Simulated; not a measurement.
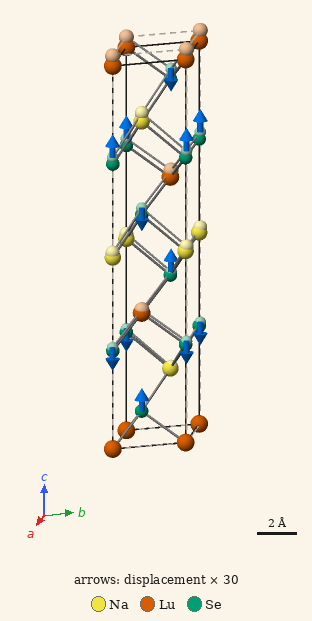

Solid NaLuSe$_{2}$ (built on the NaFeO2 type), drawn pale, and a changed version of it, drawn solid. The blue arrows show how the atoms are displaced (without the part that the change of the cell carries along), magnified 30 times. The picture is a ball-and-stick view of the conventional cell (3 times the calculation's cell), seen slightly off an axis. Lengths and directions refer to the drawn axes.

Computed with an electronic-structure code, DFT PBE, scalar-relativistic, plane waves, PAW. (plane-wave cutoff 420 eV; k-point mesh 10 × 10 × 10; occupations gaussian; smearing width 0.05 eV; no spin polarisation)

Describe the change and its computed effect.

Answer. The volume is changed by −5.5 %. The cell's shape and the atoms are relaxed at that volume. Energy change: +10.3 meV per atom. The pressure goes from 0.0 to 2.5 GPa. The gap on the k-mesh goes from 1.92 to 1.77 eV. Cell: a = b 4.069 → 4.009 Å (−1.5 %), c 21.007 → 20.452 Å (−2.6 %). Volume −5.5 %. The largest moves relative to the cell, 0.041 Å, are those of Se atoms. Na and Lu stay in place. Some distances before and after: Na–Se 3.035 → 2.950 Å, Lu–Se 2.831 → 2.802 Å. The space group stays R-3m (No. 166).

Wall-clock times with 4 atoms in the input: PBE fixed-volume relaxation, 57 s; PBE cell relaxation, 1.9 min. They ran on 2 threads of Arm Neoverse V2. The times give a sense of scale, and aren't a controlled comparison. The hosts were shared, and the program was a development build.
